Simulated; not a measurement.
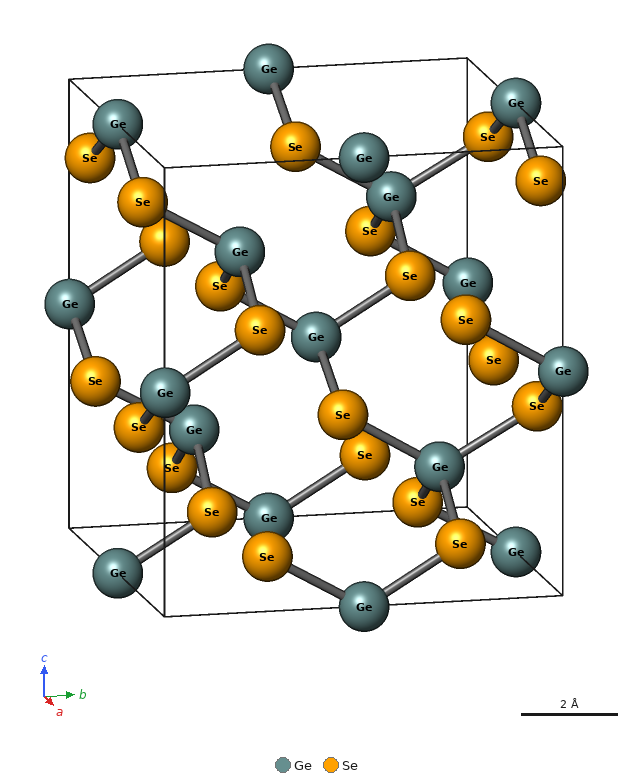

**Figure 1.** The starting structure (ball-and-stick view of the cell of the calculation, seen slightly off an axis).

## Run report: Ge₄Se₇, geometry relaxation (part 1 of 3)

- system: Ge₄Se₇ (22 atoms in the cell)
- method: DFT PBE, scalar-relativistic, plane waves, PAW, no spin polarisation

The structure was built on a prototype by a generator; it need not be a known phase. It belongs to a series of runs on one base structure; here: 2 of 16 Se atoms taken out at random.

## The program's output
```
Engine: dft, aarch64-unknown-linux-gnu
Pseudopotentials: kind: paw
Pseudopotential: Ge, paw, valence charge 14, recommended cutoff 420 eV (normal), Ge.paw
Pseudopotential: Se, paw, valence charge 16, recommended cutoff 420 eV (normal), Se.paw
Functional definition: PBE
  parameter kappa = 0.804
  parameter beta = 0.06672455060314922
  exchange = pbe_x(kappa = kappa, mu = beta*pi^2/3)
  correlation = pbe_c(beta = beta)
Crystal: 22 atoms, lattice volume = 710.083 Å³
Basis set: ecut = 420 eV, 13873 PW (Γ), exchange–correlation on 120×120×144 points (8 copies of the dense FFT grid, shifted against one another)
Bands: 202, of which v1, the nominal top of the filled ones, is band 168 counted from 1 (167 counted from 0)
Symmetry: 1 space group operations
k-points: 4 of 8 (time reversal used)
Non-local potential: Ge, projectors of the file, l = 0: 2, l = 1: 2, l = 2: 3, l = 3: 1
Non-local potential: Se, projectors of the file, l = 0: 2, l = 1: 2, l = 2: 3, l = 3: 1
PAW form: soft (Blöchl's): semilocal exchange-correlation on the pseudo side does not see the compensation charge
PAW one-centre angular grid: Ge, 590 points (default); XC on 64 Gauss nodes
PAW one-centre angular grid: Se, 590 points (default); XC on 64 Gauss nodes
Initial density: superposition of atomic densities (neutral atoms: chi_scale 0, normalization atom), corrected by the library's trained network
Initial wavefunctions: pseudopotential atomic-orbital guess
Functional: x = pbe(κ = 0.804, μ = 0.2195149727645171), c = pbe(β = 0.06672455060314922)
SCF iter   1: F=—  HF=-110929.600646 eV  |F-HF|=—  |Δ(HF+E_count)|=         —  Δρ=2.05e-3  dr2=4.98e-2  ethr=1.77e-3  ⟨swp⟩=6.0  Hψ=2924  notcnv=0  defer=3
preconditioner: auto → LDOS  [insulator: Δε(μ)=0.201 eV  Ē_g=9.562 eV  σ=0.100 eV  W_gap=0.85  n_scr=170 (ndim 8)  ℏωp=15.0 eV  f_vac=0.213  D(μ)=2.76/eV (n_scr^D=6)  ε∞_Penn≈3.5  β→1.0]
SCF iter   2: F=—  HF=-110929.596395 eV  |F-HF|=—  |Δ(HF+E_count)|=   4.25e-3  Δρ=1.06e-3  dr2=1.52e-2  ethr=1.48e-5  ⟨swp⟩=2.0  Hψ=1324  notcnv=0  defer=31
SCF iter   3: F=—  HF=-110929.593602 eV  |F-HF|=—  |Δ(HF+E_count)|=   2.79e-3  Δρ=5.64e-4  dr2=7.19e-3  ethr=4.53e-6  ⟨swp⟩=2.0  Hψ=1089  notcnv=0  defer=31
SCF iter   4: F=—  HF=-110929.591917 eV  |F-HF|=—  |Δ(HF+E_count)|=   1.68e-3  Δρ=2.27e-4  dr2=6.54e-4  ethr=2.14e-6  ⟨swp⟩=2.0  Hψ=1088  notcnv=0  defer=31
SCF iter   5: F=—  HF=-110929.591781 eV  |F-HF|=—  |Δ(HF+E_count)|=   1.36e-4  Δρ=8.24e-5  dr2=9.45e-5  ethr=1.95e-7  ⟨swp⟩=2.0  Hψ=1088  notcnv=0  defer=31
SCF iter   6: F=—  HF=-110929.592146 eV  |F-HF|=—  |Δ(HF+E_count)|=   3.64e-4  Δρ=2.91e-5  dr2=1.07e-5  ethr=2.81e-8  ⟨swp⟩=2.0  Hψ=873  notcnv=0  defer=31
SCF iter   7: F=—  HF=-110929.592145 eV  |F-HF|=—  |Δ(HF+E_count)|=   3.38e-7  Δρ=1.07e-5  dr2=1.19e-6  ethr=3.18e-9  ⟨swp⟩=2.0  Hψ=1056  notcnv=0  defer=31
SCF iter   8: F=—  HF=-110929.592146 eV  |F-HF|=—  |Δ(HF+E_count)|=   3.73e-7  Δρ=3.09e-6  dr2=1.30e-7  ethr=3.53e-10  ⟨swp⟩=2.0  Hψ=1078  notcnv=0  defer=31
SCF iter   9: F=-110929.592146 eV  HF=-110929.592146 eV  |F-HF|=2.72e-9  |Δ(HF+E_count)|=   4.39e-8  Δρ=1.13e-6  dr2=1.35e-8  ethr=2.98e-11  ⟨swp⟩=9.5  Hψ=3433  notcnv=0
SCF 1 converged in 9 iterations: F = -110929.592146 eV  dr2 = 1.35e-8
  greatest PAW one-centre occupation: 1.000 electrons in one spin orbital (limit 2), on the Se atom at site 9 (counted from 0), in its partial waves of l = 2
relax step   1: F+E_penalty+E_count = -110929.59214574 eV  Δ(F+E_penalty+E_count) = +0.000e0 eV  max|allowed force component| = 9.305e-1 eV/Å  Δτ_max = 0.0000 Å  P = -0.111 GPa  Ω = 710.083 Å³  (9 SCF iters, dr2 threshold 1.00e-7 eV, accepted)
Crystal: 22 atoms, lattice volume = 689.462 Å³
Basis set: ecut = 420 eV, 13467 PW (Γ), exchange–correlation on 120×120×144 points (8 copies of the dense FFT grid, shifted against one another)
Initial density: handed on by an earlier stage of this run
Initial wavefunctions: those handed on with the density
iter 1 solved again at ethr=8.75e-5 eV; its pass at ethr=3.10e-3 eV (dr2=2.94e-1 eV) is discarded
SCF iter   1: F=—  HF=-110930.198968 eV  |F-HF|=—  |Δ(HF+E_count)|=         —  Δρ=8.56e-3  dr2=2.98e-1  ethr=8.75e-5  ⟨swp⟩=3.0  Hψ=3388  notcnv=0
preconditioner: auto → Resta (q_TF=auto, 2.420 Å⁻¹)  ε∞=3.5  [insulator: Δε(μ)=0.334 eV  Ē_g=9.555 eV  σ=0.100 eV  W_gap=0.98  n_scr=158 (ndim 8)  ℏωp=15.2 eV  f_vac=0.192  D(μ)=0.37/eV (n_scr^D=0)  ε∞_Penn≈3.5]
SCF iter   2: F=—  HF=-110930.133123 eV  |F-HF|=—  |Δ(HF+E_count)|=   6.58e-2  Δρ=4.06e-3  dr2=5.28e-2  ethr=8.75e-5  ⟨swp⟩=2.0  Hψ=1241  notcnv=0
SCF iter   3: F=—  HF=-110930.130909 eV  |F-HF|=—  |Δ(HF+E_count)|=   2.21e-3  Δρ=1.04e-3  dr2=1.54e-2  ethr=1.57e-5  ⟨swp⟩=2.0  Hψ=1487  notcnv=0
SCF iter   4: F=—  HF=-110930.130220 eV  |F-HF|=—  |Δ(HF+E_count)|=   6.89e-4  Δρ=4.59e-4  dr2=2.76e-3  ethr=4.60e-6  ⟨swp⟩=2.0  Hψ=1448  notcnv=0
SCF iter   5: F=—  HF=-110930.130624 eV  |F-HF|=—  |Δ(HF+E_count)|=   4.04e-4  Δρ=2.05e-4  dr2=8.35e-4  ethr=8.23e-7  ⟨swp⟩=2.2  Hψ=1097  notcnv=0
SCF iter   6: F=—  HF=-110930.130744 eV  |F-HF|=—  |Δ(HF+E_count)|=   1.20e-4  Δρ=6.86e-5  dr2=6.16e-5  ethr=2.49e-7  ⟨swp⟩=2.0  Hψ=1472  notcnv=0
SCF iter   7: F=—  HF=-110930.130786 eV  |F-HF|=—  |Δ(HF+E_count)|=   4.22e-5  Δρ=3.76e-5  dr2=2.78e-5  ethr=1.83e-8  ⟨swp⟩=2.0  Hψ=1464  notcnv=0
SCF iter   8: F=—  HF=-110930.130793 eV  |F-HF|=—  |Δ(HF+E_count)|=   7.35e-6  Δρ=1.30e-5  dr2=2.69e-6  ethr=8.29e-9  ⟨swp⟩=2.0  Hψ=1464  notcnv=0
SCF iter   9: F=-110930.130797 eV  HF=-110930.130796 eV  |F-HF|=2.67e-7  |Δ(HF+E_count)|=   3.13e-6  Δρ=5.31e-6  dr2=4.83e-7  ethr=6.55e-10  ⟨swp⟩=6.8  Hψ=3138  notcnv=0
SCF 2 converged in 9 iterations: F = -110930.130797 eV  dr2 = 4.83e-7
[... from here on the iterations of each SCF are left out, up to the last one ...]
relax step   2: F+E_penalty+E_count = -110930.13079669 eV  Δ(F+E_penalty+E_count) = -5.387e-1 eV  max|allowed force component| = 5.345e-1 eV/Å  Δτ_max = 0.1948 Å  P = -0.433 GPa  Ω = 689.462 Å³  energy of the carried Pulay correction = +1.736e-3 eV  (9 SCF iters, dr2 threshold 2.20e-6 eV, accepted)
Crystal: 22 atoms, lattice volume = 665.189 Å³
Basis set: ecut = 420 eV, 12995 PW (Γ), exchange–correlation on 120×120×144 points (8 copies of the dense FFT grid, shifted against one another)
preconditioner: auto → Resta (q_TF=auto, 2.435 Å⁻¹)  ε∞=3.6  [insulator: Δε(μ)=0.539 eV  Ē_g=9.585 eV  σ=0.100 eV  W_gap=1.00  n_scr=158 (ndim 8)  ℏωp=15.5 eV  f_vac=0.174  D(μ)=0.00/eV (n_scr^D=0)  ε∞_Penn≈3.6]
SCF 3 converged in 8 iterations: F = -110930.581108 eV  dr2 = 1.45e-6
relax step   3: F+E_penalty+E_count = -110930.58110838 eV  Δ(F+E_penalty+E_count) = -4.503e-1 eV  max|allowed force component| = 2.641e-1 eV/Å  Δτ_max = 0.1951 Å  P = -0.496 GPa  Ω = 665.189 Å³  energy of the carried Pulay correction = +3.846e-3 eV  (8 SCF iters, dr2 threshold 2.20e-6 eV, accepted)
Crystal: 22 atoms, lattice volume = 642.607 Å³
Basis set: ecut = 420 eV, 12561 PW (Γ), exchange–correlation on 120×120×144 points (8 copies of the dense FFT grid, shifted against one another)
preconditioner: auto → Resta (q_TF=auto, 2.449 Å⁻¹)  ε∞=3.7  [insulator: Δε(μ)=0.721 eV  Ē_g=9.671 eV  σ=0.100 eV  W_gap=1.00  n_scr=158 (ndim 8)  ℏωp=15.8 eV  f_vac=0.161  D(μ)=0.00/eV (n_scr^D=0)  ε∞_Penn≈3.7]
SCF 4 converged in 8 iterations: F = -110930.779229 eV  dr2 = 7.94e-7
relax step   4: F+E_penalty+E_count = -110930.77922895 eV  Δ(F+E_penalty+E_count) = -1.981e-1 eV  max|allowed force component| = 4.440e-1 eV/Å  Δτ_max = 0.1911 Å  P = +0.099 GPa  Ω = 642.607 Å³  energy of the carried Pulay correction = +5.877e-3 eV  (8 SCF iters, dr2 threshold 2.20e-6 eV, accepted)
Crystal: 22 atoms, lattice volume = 649.458 Å³
Basis set: ecut = 420 eV, 12709 PW (Γ), exchange–correlation on 120×120×144 points (8 copies of the dense FFT grid, shifted against one another)
preconditioner: auto → Resta (q_TF=auto, 2.444 Å⁻¹)  ε∞=3.6  [insulator: Δε(μ)=0.757 eV  Ē_g=9.674 eV  σ=0.100 eV  W_gap=1.00  n_scr=158 (ndim 8)  ℏωp=15.7 eV  f_vac=0.172  D(μ)=0.00/eV (n_scr^D=0)  ε∞_Penn≈3.6]
SCF 5 converged in 7 iterations: F = -110930.878038 eV  dr2 = 9.01e-7
relax step   5: F+E_penalty+E_count = -110930.87803843 eV  Δ(F+E_penalty+E_count) = -9.881e-2 eV  max|allowed force component| = 1.345e-1 eV/Å  Δτ_max = 0.0828 Å  P = +0.016 GPa  Ω = 649.458 Å³  energy of the carried Pulay correction = +5.254e-3 eV  (7 SCF iters, dr2 threshold 2.20e-6 eV, accepted)
Crystal: 22 atoms, lattice volume = 656.416 Å³
Basis set: ecut = 420 eV, 12861 PW (Γ), exchange–correlation on 120×120×144 points (8 copies of the dense FFT grid, shifted against one another)
preconditioner: auto → Resta (q_TF=auto, 2.440 Å⁻¹)  ε∞=3.6  [insulator: Δε(μ)=0.845 eV  Ē_g=9.670 eV  σ=0.100 eV  W_gap=1.00  n_scr=162 (ndim 8)  ℏωp=15.6 eV  f_vac=0.185  D(μ)=0.00/eV (n_scr^D=0)  ε∞_Penn≈3.6]
SCF 6 converged in 8 iterations: F = -110930.957699 eV  dr2 = 2.53e-7
relax step   6: F+E_penalty+E_count = -110930.95769898 eV  Δ(F+E_penalty+E_count) = -7.966e-2 eV  max|allowed force component| = 1.009e-1 eV/Å  Δτ_max = 0.2000 Å  P = -0.038 GPa  Ω = 656.416 Å³  energy of the carried Pulay correction = +4.627e-3 eV  (8 SCF iters, dr2 threshold 1.13e-6 eV, accepted)
Crystal: 22 atoms, lattice volume = 662.024 Å³
Basis set: ecut = 420 eV, 12937 PW (Γ), exchange–correlation on 120×120×144 points (8 copies of the dense FFT grid, shifted against one another)
preconditioner: auto → Resta (q_TF=auto, 2.437 Å⁻¹)  ε∞=3.6  [insulator: Δε(μ)=0.888 eV  Ē_g=9.668 eV  σ=0.100 eV  W_gap=1.00  n_scr=164 (ndim 8)  ℏωp=15.5 eV  f_vac=0.193  D(μ)=0.00/eV (n_scr^D=0)  ε∞_Penn≈3.6]
SCF 7 converged in 7 iterations: F = -110930.977190 eV  dr2 = 5.37e-7
relax step   7: F+E_penalty+E_count = -110930.97718974 eV  Δ(F+E_penalty+E_count) = -1.949e-2 eV  max|allowed force component| = 8.558e-2 eV/Å  Δτ_max = 0.0717 Å  P = -0.090 GPa  Ω = 662.024 Å³  energy of the carried Pulay correction = +4.127e-3 eV  (7 SCF iters, dr2 threshold 6.37e-7 eV, accepted)
Crystal: 22 atoms, lattice volume = 662.570 Å³
Basis set: ecut = 420 eV, 12951 PW (Γ), exchange–correlation on 120×120×144 points (8 copies of the dense FFT grid, shifted against one another)
preconditioner: auto → Resta (q_TF=auto, 2.436 Å⁻¹)  ε∞=3.6  [insulator: Δε(μ)=0.905 eV  Ē_g=9.677 eV  σ=0.100 eV  W_gap=1.00  n_scr=164 (ndim 8)  ℏωp=15.5 eV  f_vac=0.193  D(μ)=0.00/eV (n_scr^D=0)  ε∞_Penn≈3.6]
SCF 8 converged in 7 iterations: F = -110930.979870 eV  dr2 = 2.51e-7
relax step   8: F+E_penalty+E_count = -110930.97987026 eV  Δ(F+E_penalty+E_count) = -2.681e-3 eV  max|allowed force component| = 6.124e-2 eV/Å  Δτ_max = 0.0511 Å  P = +0.015 GPa  Ω = 662.570 Å³  energy of the carried Pulay correction = +4.078e-3 eV  (7 SCF iters, dr2 threshold 4.58e-7 eV, accepted)
Crystal: 22 atoms, lattice volume = 662.523 Å³
Basis set: ecut = 420 eV, 12947 PW (Γ), exchange–correlation on 120×120×144 points (8 copies of the dense FFT grid, shifted against one another)
preconditioner: auto → Resta (q_TF=auto, 2.436 Å⁻¹)  ε∞=3.6  [insulator: Δε(μ)=0.893 eV  Ē_g=9.676 eV  σ=0.100 eV  W_gap=1.00  n_scr=164 (ndim 8)  ℏωp=15.5 eV  f_vac=0.192  D(μ)=0.00/eV (n_scr^D=0)  ε∞_Penn≈3.6]
SCF 9 converged in 7 iterations: F = -110930.983233 eV  dr2 = 1.41e-7
relax step   9: F+E_penalty+E_count = -110930.98323348 eV  Δ(F+E_penalty+E_count) = -3.363e-3 eV  max|allowed force component| = 1.749e-2 eV/Å  Δτ_max = 0.0583 Å  P = -0.014 GPa  Ω = 662.523 Å³  energy of the carried Pulay correction = +4.082e-3 eV  (7 SCF iters, dr2 threshold 2.34e-7 eV, accepted)
Basis set: ecut = 420 eV, 12947 PW (Γ), exchange–correlation on 120×120×128 points (8 copies of the dense FFT grid, shifted against one another)
Initial wavefunctions: pseudopotential atomic-orbital guess (no wavefunctions were taken with the density)
iter 1 solved again at ethr=7.55e-8 eV; its pass at ethr=3.10e-3 eV (dr2=2.54e-4 eV) is discarded
SCF iter   1: F=—  HF=-110930.925200 eV  |F-HF|=—  |Δ(HF+E_count)|=         —  Δρ=4.80e-4  dr2=4.38e-5  ethr=7.55e-8  ⟨swp⟩=3.0  Hψ=4735  notcnv=0
preconditioner: auto → Resta (q_TF=auto, 2.436 Å⁻¹)  ε∞=3.6  [insulator: Δε(μ)=0.887 eV  Ē_g=9.674 eV  σ=0.100 eV  W_gap=1.00  n_scr=164 (ndim 8)  ℏωp=15.5 eV  f_vac=0.192  D(μ)=0.00/eV (n_scr^D=0)  ε∞_Penn≈3.6]
SCF iter   2: F=—  HF=-110930.964004 eV  |F-HF|=—  |Δ(HF+E_count)|=   3.88e-2  Δρ=2.43e-4  dr2=1.05e-5  ethr=1.30e-8  ⟨swp⟩=3.0  Hψ=1309  notcnv=0
SCF iter   3: F=—  HF=-110930.978364 eV  |F-HF|=—  |Δ(HF+E_count)|=   1.44e-2  Δρ=6.07e-5  dr2=1.19e-6  ethr=3.12e-9  ⟨swp⟩=3.0  Hψ=1152  notcnv=0
SCF iter   4: F=—  HF=-110930.979411 eV  |F-HF|=—  |Δ(HF+E_count)|=   1.05e-3  Δρ=3.92e-6  dr2=1.46e-7  ethr=3.54e-10  ⟨swp⟩=3.0  Hψ=1204  notcnv=0
SCF iter   5: F=—  HF=-110930.979412 eV  |F-HF|=—  |Δ(HF+E_count)|=   4.78e-7  Δρ=1.63e-6  dr2=3.92e-8  ethr=4.36e-11  ⟨swp⟩=2.0  Hψ=1464  notcnv=0
SCF iter   6: F=—  HF=-110930.979412 eV  |F-HF|=—  |Δ(HF+E_count)|=   5.12e-8  Δρ=8.53e-7  dr2=1.05e-8  ethr=1.17e-11  ⟨swp⟩=2.0  Hψ=1464  notcnv=0
SCF iter   7: F=-110930.979412 eV  HF=-110930.979412 eV  |F-HF|=4.41e-9  |Δ(HF+E_count)|=   6.56e-8  Δρ=2.46e-7  dr2=9.25e-10  ethr=2.36e-12  ⟨swp⟩=5.8  Hψ=2715  notcnv=0
SCF 10 converged in 7 iterations: F = -110930.979412 eV  dr2 = 9.25e-10
  greatest PAW one-centre occupation: 1.000 electrons in one spin orbital (limit 2), on the Se atom at site 13 (counted from 0), in its partial waves of l = 2
relax step  10: F+E_penalty+E_count = -110930.97941163 eV  Δ(F+E_penalty+E_count) = +3.822e-3 eV  max|allowed force component| = 1.746e-2 eV/Å  Δτ_max = 0.0000 Å  P = -0.014 GPa  Ω = 662.523 Å³  stress off target by 5.35e-2 GPa  SCF on the basis re-selected at this cell (its energy is not comparable with the rows above)  (7 SCF iters)
```

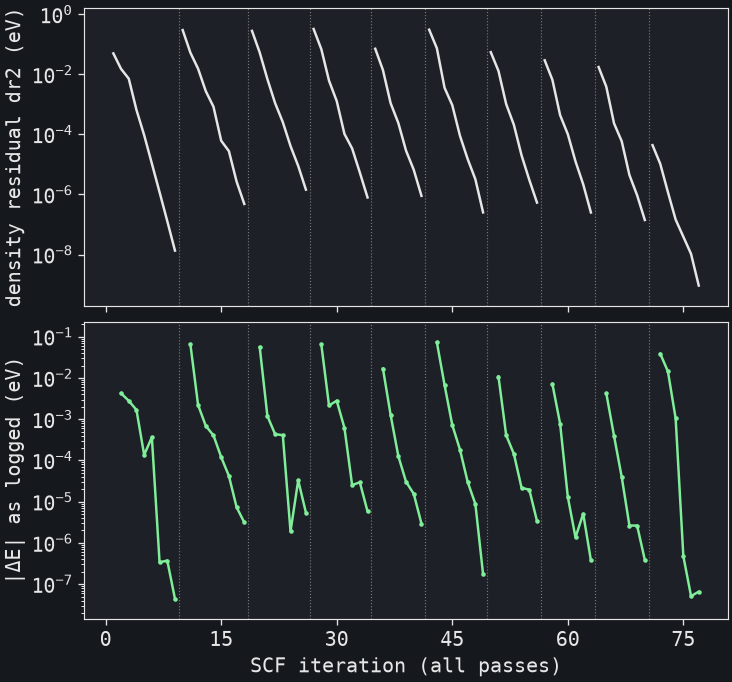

**Figure 2.** Convergence of the self-consistent field: density residual dr2 and size of the energy change against the SCF iteration. The dotted lines part the SCF passes of the relaxation: geometry steps, rejected trials and re-solves on a re-selected basis. The 10 passes take 7 to 9 iterations each, 77 in all.

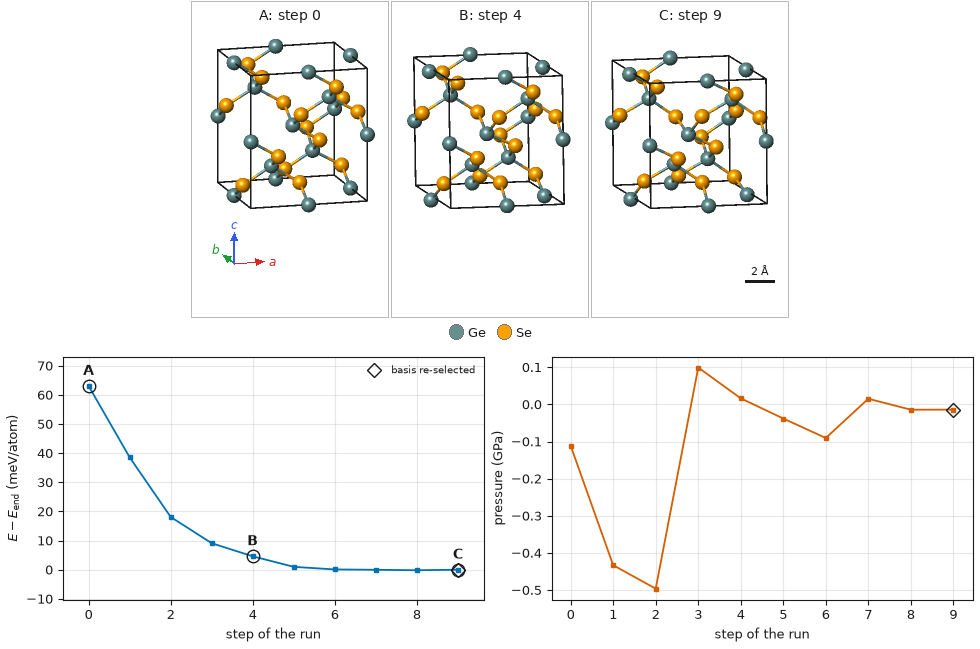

**Figure 3.** Frames of the relaxation (ball-and-stick view of the cell of the calculation, seen slightly off an axis) above the curves, on which the letters mark them (the first geometry is step 0 here and step 1 in the log).

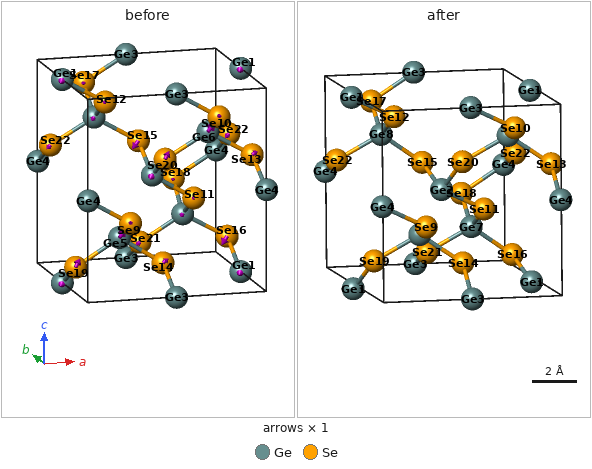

**Figure 4.** Before (left) and after (right) the relaxation, at one scale (ball-and-stick view of the cell of the calculation, seen slightly off an axis). The pink arrows give the displacements (without the part carried along by the change of the cell), at true length. After 8 geometry steps the energy has fallen by 63.2 meV per atom. The largest force component goes from 0.93 to 0.017 eV/Å. The pressure goes from −0.11 to −0.01 GPa. The atom that moves furthest relative to the cell is Ge6 (0.60 Å). Largest moves by element: Ge 0.60 Å, Se 0.51 Å. Cell: a 8.578 → 8.495 Å (−1.0 %), b 8.578 → 8.568 Å (−0.1 %), c 9.649 → 9.142 Å (−5.3 %), α 90.0° → 92.5°, β 90.0° → 91.7°, γ 90.0° → 94.4°. Volume −6.7 %. Among the contacts that change: Ge6–Se20 2.363 → 2.452 Å, Ge2–Se11 2.367 → 2.419 Å, Ge3–Se21 2.448 → 2.407 Å, Ge6–Se10 2.387 → 2.427 Å. Among the angles that change: Ge1–Se19–Ge5 106.6° → 121.7°, Se10–Ge6–Se20 104.7° → 94.2°, Se9–Ge5–Se19 103.6° → 94.2°. The space group stays P1 (No. 1). A last SCF at the same geometry on a re-selected plane-wave basis shifts the energy by +0.2 meV per atom. (Atoms are counted from 1 in the order of the input.)

```
basis re-selected at this cell: Δ(F+E_penalty+E_count) = +3.822e-3 eV, ΔP = +0.000 GPa vs the last step (what re-selecting the basis moved, of the pressure what is left beyond the Pulay correction that the steps carried, after the strain that the cell walked since its last selection, with what the two solves' SCF thresholds leave and, on support functions, any second-order correction that the steps lacked; it is no measure of the basis error at this ecutwfc). The dense FFT grid was sized anew with the basis: this SCF ran on 60×60×64 points, the steps before it on 60×60×72, so part of this shift can come from that change (see relax.cell in the input reference). This SCF's stress stands 5.35e-2 GPa from its target on what of the cell is left free (relax.cell.stress_tol is 3.00e-1 GPa) and its largest allowed force component is 1.75e-2 eV/Å (relax.f_tol is 4.00e-2 eV/Å): within both
SCF converged after 7 iterations
Free energy (F): -110930.979412 eV
Harris-Foulkes:  -110930.979412 eV  (|F-HF|=4.41e-9)
Internal energy: -110930.979412 eV  (E = F + TS)
E sigma→0 (E₀):  -110930.979412 eV
Fermi energy:    5.180186 eV
--- Per-component energies (eV) ---
  E_band       = -7548.443433
  E_kinetic    = 2527.686522
  E_local      = -62637.700548  (includes V_loc(G=0)·N_el)
  E_nonlocal   = -4987.106134
  E_hartree    = 29432.392840
  E_xc         = -2050.882642
  E_vxc        = -1873.669305  (∫ρ·V_xc dr)
  E_paw        = -42920.049876  (= ΣΔE_a)
  E_vpaw       = 557.566729  (= ΣTr[D̂ρ^β])
  E_aug_tail   = -0.005706  (compensation charges beyond the density's cutoff)
  E_ewald      = -30295.313870
  E_smearing   = -0.000000  (= −TS)
  E_closure    = -0.000000  (closes the sum)
  Σ components = -110930.979412   (vs F -110930.979412, Δ=0.00e0)
```

A run of the PBE cell relaxation behind this (22 atoms in its input) took 6.3 min (wall time) on 4 threads of Arm Neoverse V1, with a peak memory of 2.7 GiB. The command was `dft run input.yaml --threads 4 --pin off --max-ram 9216MiB --backend cpu --events-out ev --progress --plain --runs-dir out`. The host was shared with other jobs. The program was a development build.
